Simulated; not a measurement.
# PbO: band-structure calculation

System: PbO (Pm-3m, 2 atoms in the cell).
Method: DFT, PBE, PAW with the program's default frozen-core files, scalar-relativistic, no spin polarisation.

Its volume is 0.40 times that of the source entry. It belongs to a series of runs on one base structure; here: volume scaled by 0.4, PAW files. Figures and captions count atoms from 1; the log counts them from 0 in places.

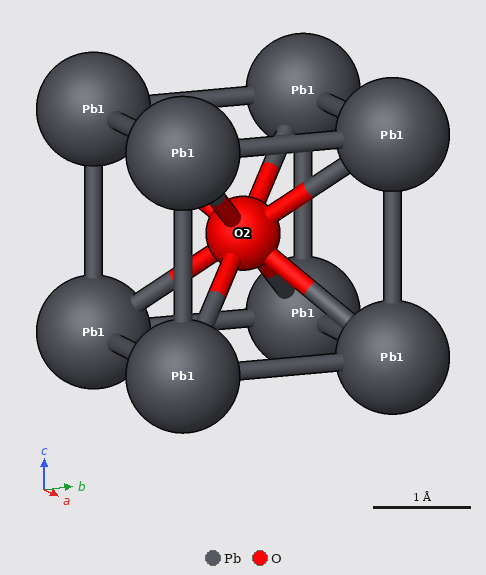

**Figure 1.** The input geometry (ball-and-stick view of the cell of the calculation, seen slightly off an axis; atoms are numbered from 1 in the order of the input). An atom can appear more than once, as a periodic image.

### Input file
```yaml
crystal:
  lattice:
    - [2.3686095509, 0.0, 0.0]
    - [0.0, 2.3686095509, 0.0]
    - [0.0, 0.0, 2.3686095509]
  atoms:
    - { symbol: Pb, position: [0.0, 0.0, 0.0] }
    - { symbol: O, position: [0.5, 0.5, 0.5] }
kpoints:
  mp_grid: { grid: [13, 13, 13] }
  band_path:
    path:
      - [0.0, 0.0, 0.0]
      - [0.0, 0.5, 0.0]
      - [0.5, 0.5, 0.0]
      - [0.0, 0.0, 0.0]
      - [0.5, 0.5, 0.5]
      - [0.0, 0.5, 0.0]
      - [0.5, 0.5, 0.5]
      - [0.5, 0.5, 0.0]
    npoints: 8
scf:
  occupations: { method: fermi_dirac, width: 0.05 }
hamiltonian:
  xc: pbe
  pseudopotentials: { kind: paw }
output:
  forces: true
  stress: true
  eigenvalues: true
  populations: true
  dos: { projected: true, de: 0.2, e_range: [-14, 8] }
```

Command:
```bash
dft run input.yaml --threads 1 --pin off --max-ram 2048MiB --backend cpu --events-out ev --progress --plain --runs-dir out
```

### Log
```
Engine: dft, aarch64-unknown-linux-gnu
Pseudopotentials: kind: paw
Pseudopotential: Pb, paw, valence charge 14, recommended cutoff 420 eV (normal), Pb.paw
Pseudopotential: O, paw, valence charge 6, recommended cutoff 420 eV (normal), O.paw
Functional definition: PBE
  parameter kappa = 0.804
  parameter beta = 0.06672455060314922
  exchange = pbe_x(kappa = kappa, mu = beta*pi^2/3)
  correlation = pbe_c(beta = beta)
Crystal: 2 atoms, lattice volume = 13.289 Å³
Basis set: ecut = 420 eV, 251 PW (Γ), exchange–correlation on 32×32×32 points (8 copies of the dense FFT grid, shifted against one another)
Bands: 14, of which v1, the nominal top of the filled ones, is band 10 counted from 1 (9 counted from 0)
Symmetry: 48 space group operations
Space group: Pm-3m (ITA 221), of the structure as read, at distance tolerance 2.4e-5 Å
k-points: 84 of 2197
Non-local potential: Pb, projectors of the file, l = 0: 2, l = 1: 2, l = 2: 2, l = 3: 2
Non-local potential: O, projectors of the file, l = 0: 2, l = 1: 2, l = 2: 1
PAW form: soft (Blöchl's): semilocal exchange-correlation on the pseudo side does not see the compensation charge
PAW one-centre angular grid: Pb, 590 points (default); XC on 64 Gauss nodes
PAW one-centre angular grid: O, 110 points (default); XC on 64 Gauss nodes
Initial density: superposition of atomic densities (neutral atoms: chi_scale 0, normalization atom), corrected by the library's trained network
Initial wavefunctions: pseudopotential atomic-orbital guess
Functional: x = pbe(κ = 0.804, μ = 0.2195149727645171), c = pbe(β = 0.06672455060314922)
SCF iter   1: F=—  HF=-12453.426696 eV  |F-HF|=—  |Δ(HF+E_count)|=         —  Δρ=4.17e-2  dr2=1.26e-1  ethr=1.77e-3  ⟨swp⟩=8.6  Hψ=9245  notcnv=0
preconditioner: auto → none  [metal: Δε(μ)=0.095 eV  Ē_g=26.384 eV  σ=0.050 eV  W_gap=0.44  n_scr=6 (ndim 8)  ℏωp=45.6 eV  f_vac=0.000  D(μ)=0.38/eV (n_scr^D=0)  sad-step TF]
SCF iter   2: F=—  HF=-12453.405530 eV  |F-HF|=—  |Δ(HF+E_count)|=   2.12e-2  Δρ=2.39e-2  dr2=4.37e-2  ethr=6.31e-4  ⟨swp⟩=2.8  Hψ=2628  notcnv=0
SCF iter   3: F=—  HF=-12453.390848 eV  |F-HF|=—  |Δ(HF+E_count)|=   1.47e-2  Δρ=3.98e-3  dr2=9.74e-4  ethr=2.18e-4  ⟨swp⟩=4.3  Hψ=3234  notcnv=0
SCF iter   4: F=—  HF=-12453.390917 eV  |F-HF|=—  |Δ(HF+E_count)|=   6.87e-5  Δρ=7.98e-4  dr2=5.98e-5  ethr=4.87e-6  ⟨swp⟩=3.4  Hψ=2661  notcnv=0
SCF iter   5: F=—  HF=-12453.390810 eV  |F-HF|=—  |Δ(HF+E_count)|=   1.07e-4  Δρ=1.99e-4  dr2=3.40e-6  ethr=2.99e-7  ⟨swp⟩=3.5  Hψ=2697  notcnv=0
SCF iter   6: F=-12453.390809 eV  HF=-12453.390809 eV  |F-HF|=3.51e-9  |Δ(HF+E_count)|=   1.17e-6  Δρ=9.68e-6  dr2=6.09e-9  ethr=5.00e-10  ⟨swp⟩=10.5  Hψ=10646  notcnv=0
SCF 1 converged in 6 iterations: F = -12453.390809 eV  dr2 = 6.09e-9
  greatest PAW one-centre occupation: 0.994 electrons in one spin orbital (limit 2), on the Pb atom at site 0 (counted from 0), in its partial waves of l = 2
```

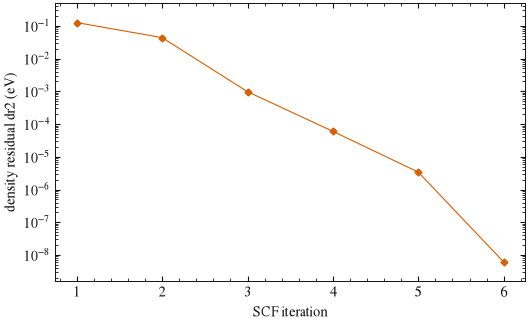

**Figure 2.** Convergence of the self-consistent field: density residual dr2 against the SCF iteration. The residual falls at every step.

```
NSCF: frozen V_eff on 57 k-points
SCF converged after 6 iterations
Free energy (F): -12453.390809 eV
Harris-Foulkes:  -12453.390809 eV  (|F-HF|=3.51e-9)
Internal energy: -12453.388427 eV  (E = F + TS)
E sigma→0 (E₀):  -12453.389618 eV
Entropy (-TS):   -0.002382 eV (-1.191 meV/atom)
Fermi energy:    37.427877 eV
--- Per-component energies (eV) ---
  E_band       = 411.840450
  E_kinetic    = 535.590567
  E_local      = -303.687650  (includes V_loc(G=0)·N_el)
  E_nonlocal   = 410.159571
  E_hartree    = 198.831204
  E_xc         = -316.113613
  E_vxc        = -254.888232  (∫ρ·V_xc dr)
  E_paw        = -10567.768518  (= ΣΔE_a)
  E_vpaw       = -373.000218  (= ΣTr[D̂ρ^β])
  E_aug_tail   = 0.002728  (compensation charges beyond the density's cutoff)
  E_ewald      = -2410.402716
  E_smearing   = -0.002382  (= −TS)
  E_closure    = -0.000000  (closes the sum)
  Σ components = -12453.390809   (vs F -12453.390809, Δ=0.00e0)
--- Forces (eV/Å), atoms counted from 1 ---
  atom   1  Pb    -0.00000000    -0.00000000    -0.00000000
  atom   2  O      0.00000000    -0.00000000     0.00000000
  max |Σ_I F_I| component: 6.51e-30 eV/Å
--- Stress (GPa, compression-positive) ---
      727.295082       0.000000       0.000000
       -0.000000     727.295082       0.000000
        0.000000       0.000000     727.295082
  P = ⅓ Tr σ = 727.2951 GPa (7272.951 kbar)
--- Band table (eV; the first three rows and the last of 84) ---
  k-point 0: bands = ["6.0580", "12.7436", "12.7436", "18.2975", "18.2975", "18.2975", "27.9463", "27.9463", "27.9463", "29.8271", "49.0847", "49.0847", "54.2376", "54.2376"]
  k-point 1: bands = ["6.2156", "12.7718", "12.8885", "18.1120", "18.1120", "18.3091", "26.7079", "28.1925", "28.1925", "30.9795", "48.3568", "49.0505", "53.8445", "53.8445"]
  k-point 2: bands = ["6.6736", "12.8508", "13.2703", "17.6366", "17.6366", "18.3415", "24.9391", "28.8458", "28.8458", "32.5477", "46.8304", "48.5189", "52.6009", "52.6009"]
  k-point 83: bands = ["12.0363", "12.6610", "12.6610", "14.6910", "19.8558", "19.8558", "29.7701", "30.5033", "30.5033", "34.9999", "35.3691", "35.3691", "43.4111", "59.3583"]
--- Löwdin populations: 2 sites ---
  site symbol       q [e]
     0     Pb     12.7469
     1      O      6.8988
  spilling = 0.017716 (of n_electrons = 20.000000)
```

### File populations.tsv
```
# site	symbol	l	j	q
# orbitals = lowdin
# n_electrons = 20.000000
# spilling = 0.017716
0	Pb	0_6S	-	1.411538
0	Pb	1_6P	-	1.425858
0	Pb	2_5D	-	9.909454
1	O	0_2S	-	1.750543
1	O	1_2P	-	5.148285
```

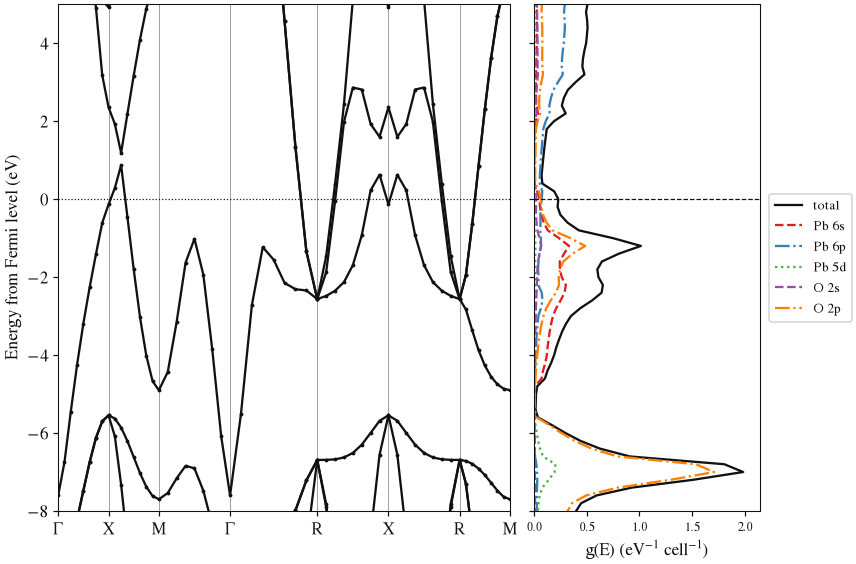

**Figure 3.** Band structure along Γ–X–M–Γ–R–X–R–M and density of states (projected on Löwdin-orthogonalised atomic shells), with energies from the Fermi level. Bands cross the Fermi level: a metal at this level of theory.

### Results in brief

| quantity | value |
| --- | --- |
| outcome | converged |
| space group (tolerance 0.01 Å) | Pm-3m (221) |
| electrons treated | 20 |
| free energy | −12453.3908 eV |
| Fermi energy | 37.428 eV |
| pressure | 727.30 GPa |
| electronic character | metal |
| largest force (length of the vector) | under 0.001 eV/Å |
| hardware | 1 thread of Arm Neoverse V1, 24 GiB of memory available, shared host |
| wall time | 2.5 s |
| peak memory | 0.27 GiB |

### Remarks

Spin–orbit coupling is left out, which matters for Pb. The cell is under a pressure of 727 GPa at this level, so it is not at its volume of zero pressure.
